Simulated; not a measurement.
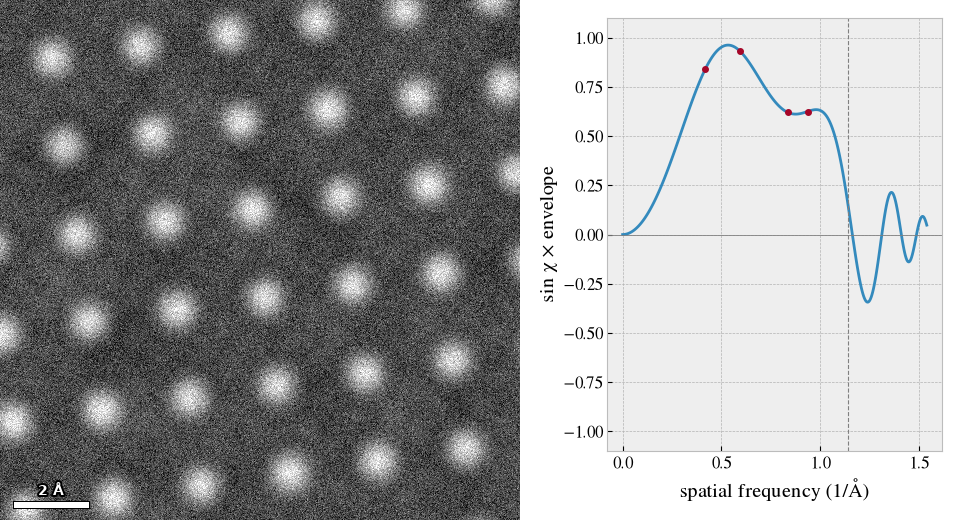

HRTEM-like image of As (Im-3m, No. 229) along [001]. Simulated in the weak-phase-object approximation with neutral-atom potentials: 200 kV, Cs = −20 µm, defocus +85 Å (negative is underfocus), defocus spread 12 Å, aperture 1.14 1/Å. Shot noise and the speckle of an amorphous layer were added. Structure: the geometry given to an electronic-structure calculation, possibly off equilibrium; the starting structure was generated, so it need not be a known form of this composition.

The plot gives the contrast transfer function, the aperture (dashed) and the crystal's spatial frequencies that carry visible contrast (dots).

Question: Do the atom columns appear dark or bright, and why?

Answer: Bright. With negative Cs and overfocus sin χ is positive over the pass band, so the strongest columns (As) come out brighter than the background.

Question: What point resolution do these settings give, and which lattice spacings pass?

Answer: About 0.9 Å (0.66 |Cs|^(1/4) λ^(3/4) with λ = 0.0251 Å). The spacings that carry visible contrast are {110} at 2.39 Å, {200} at 1.69 Å, {220} at 1.20 Å, {310} at 1.07 Å.

Run time: the run behind this took 1.4 s of wall time on 2 threads (processor not recorded). The program was a development build.
